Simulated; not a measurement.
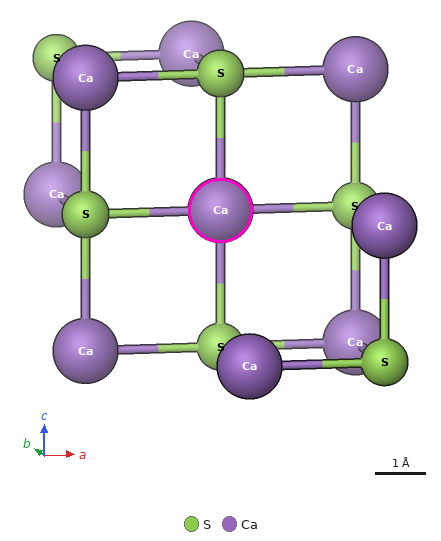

Perfect CaS. A ball-and-stick model of the atoms within 5.4 Å of one point, in a slice 5.0 Å thick across the line of sight, seen slightly off an axis.

Method: DFT, PBEsol, PAW, plane waves. Set-up: plane-wave cutoff 420 eV; k-point mesh 1 × 1 × 1; mesh shifted by (0.25, 0.25, 0.25); no spin polarisation. Fermi-Dirac smearing of 0.01 eV. A uniform background neutralises the charged cell. The axes drawn are those of the host's conventional cell.

A calcium atom is replaced by aluminium at the ringed place, in charge state +1. The supercell has 64 sites, and the atoms are relaxed at the host's cell.

Q: How do the neighbours respond?

A: In the host the Ca atom has 6 S at 2.82 Å; the Al atom ends with 6 S at 2.55 Å. Of the host's atoms, a sulfur atom moves furthest from its site, by 0.26 Å.

The relaxed defect, seen from the same direction:

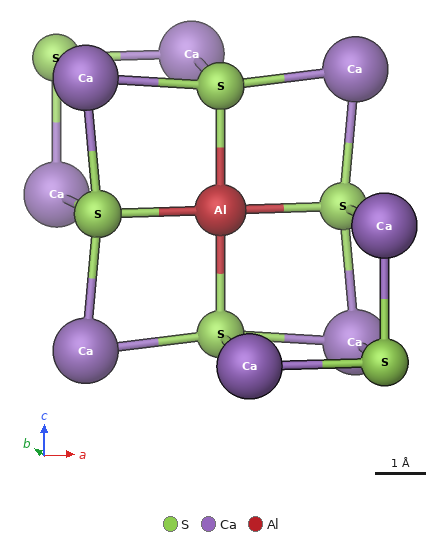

Limits of the set-up: the cell is charged, on a uniform background, and energies carry no finite-size correction.

Cost: a run of the PBEsol relaxation behind this (64 atoms in its input) took 4 s on one NVIDIA GB200 GPU, with 8 threads of Arm Neoverse V2. Launch command: `dft run in.yaml --threads 8 --pin off --max-ram 118750MiB --runs-dir r --events-out ev --progress --plain --backend cuda --devices 0, --max-vram 170GiB`. The machine was shared, and the program was a development build.
